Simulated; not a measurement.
**KYbS2: single-point calculation (part 4 of 4)**

The same run, continued: KYbS2 (R-3m, 16 atoms in the cell); DFT PBE+U, scalar-relativistic, plane waves, PAW, Ueff = 6 eV on Yb f, spin-polarised; cutoff 420 eV, 3×3×3 k-mesh, Gaussian smearing of 0.05 eV, collinear spins. The structure was built on a prototype by a generator; it need not be a known phase. It belongs to a series of runs on one base structure; here: the perfect crystal in a cell of 16 atoms.

Geometry of the input (Å; fractional positions):
```
4.0213  -6.9650  -0.0000
8.0425  0.0000  0.0000
4.0213  -2.3217  7.2883
K  1.0000  0.5000  0.5000
K  0.5000  0.5000  0.5000
K  0.0000  -0.0000  0.5000
K  0.5000  1.0000  0.5000
Yb 0.5000  -0.0000  0.0000
Yb 1.0000  1.0000  0.0000
Yb 0.5000  0.5000  0.0000
Yb 0.0000  0.5000  0.0000
S  0.2325  0.7325  0.8024
S  0.7325  0.7325  0.8024
S  0.2325  0.2325  0.8024
S  0.7325  0.2325  0.8024
S  0.7675  0.2675  0.1976
S  0.2675  0.2675  0.1976
S  0.7675  0.7675  0.1976
S  0.2675  0.7675  0.1976
```

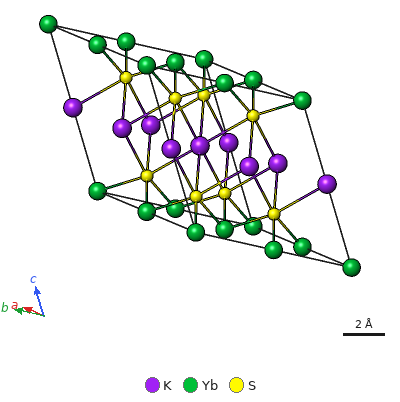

*The structure as given in the input (ball-and-stick view of the cell of the calculation, seen at an oblique angle).*

File populations.tsv
```
# site	symbol	l	j	q_up	q_dn
# orbitals = lowdin
# n_electrons = 180.000000
# spilling = 0.003463
# projection_atom_K: [Ne] 3s2 3p6 4s1
# projection_atom_Yb: [Kr 4d10] 4f14 5s2 5p6 5d0 6s2
# projection_atom_S: [Ne] 3s2 3p4
0	K	0_3S	-	0.988698	0.988649
0	K	0_4S	-	0.127733	0.125509
0	K	1_3P	-	2.990571	2.990179
1	K	0_3S	-	0.988698	0.988649
1	K	0_4S	-	0.127733	0.125508
1	K	1_3P	-	2.990571	2.990179
2	K	0_3S	-	0.988698	0.988649
2	K	0_4S	-	0.127733	0.125508
2	K	1_3P	-	2.990571	2.990179
3	K	0_3S	-	0.988698	0.988649
3	K	0_4S	-	0.127733	0.125508
3	K	1_3P	-	2.990571	2.990179
4	Yb	0_5S	-	0.984107	0.984427
4	Yb	0_6S	-	0.229333	0.228851
4	Yb	1_5P	-	2.992823	2.992767
4	Yb	2_5D	-	1.065962	1.064677
4	Yb	3_4F	-	6.987785	6.145276
5	Yb	0_5S	-	0.984107	0.984426
5	Yb	0_6S	-	0.229334	0.228852
5	Yb	1_5P	-	2.992823	2.992767
5	Yb	2_5D	-	1.065968	1.064682
5	Yb	3_4F	-	6.987785	6.145270
6	Yb	0_5S	-	0.984107	0.984426
6	Yb	0_6S	-	0.229335	0.228852
6	Yb	1_5P	-	2.992823	2.992767
6	Yb	2_5D	-	1.065970	1.064683
6	Yb	3_4F	-	6.987785	6.145296
7	Yb	0_5S	-	0.984107	0.984426
7	Yb	0_6S	-	0.229334	0.228852
7	Yb	1_5P	-	2.992823	2.992767
7	Yb	2_5D	-	1.065967	1.064680
7	Yb	3_4F	-	6.987785	6.145286
8	S	0_3S	-	0.813162	0.811811
8	S	1_3P	-	2.462355	2.391094
9	S	0_3S	-	0.813162	0.811810
9	S	1_3P	-	2.462357	2.391069
10	S	0_3S	-	0.813162	0.811810
10	S	1_3P	-	2.462357	2.391074
11	S	0_3S	-	0.813163	0.811810
11	S	1_3P	-	2.462357	2.391071
12	S	0_3S	-	0.813162	0.811811
12	S	1_3P	-	2.462355	2.391094
13	S	0_3S	-	0.813162	0.811810
13	S	1_3P	-	2.462357	2.391069
14	S	0_3S	-	0.813162	0.811810
14	S	1_3P	-	2.462357	2.391074
15	S	0_3S	-	0.813163	0.811810
15	S	1_3P	-	2.462357	2.391071
```

Results in brief

```json
{"quantity": "outcome", "value": "converged"}
{"quantity": "space group (tolerance 0.01 Å)", "value": "R-3m (166)"}
{"quantity": "electrons treated", "value": "180"}
{"quantity": "free energy", "value": "−68570.2257 eV"}
{"quantity": "Fermi energy", "value": "6.653 eV"}
{"quantity": "gap on the k-point mesh", "value": "0.11 eV"}
{"quantity": "net moment of the cell", "value": "4.00 μB"}
{"quantity": "integrated absolute moment", "value": "4.08 μB"}
{"quantity": "pressure", "value": "0.01 GPa"}
{"quantity": "largest force (length of the vector)", "value": "0.001 eV/Å"}
{"quantity": "hardware", "value": "8 threads of Intel Xeon (Granite Rapids), 32 GiB of memory available, shared host"}
{"quantity": "wall time", "value": "1.8 min (CPU time 14 min)"}
{"quantity": "peak memory", "value": "4.5 GiB"}
```

Notes

The electronic state found may not be the lowest one. DFT+U on an f shell has many self-consistent states, and spin–orbit coupling is left out here.
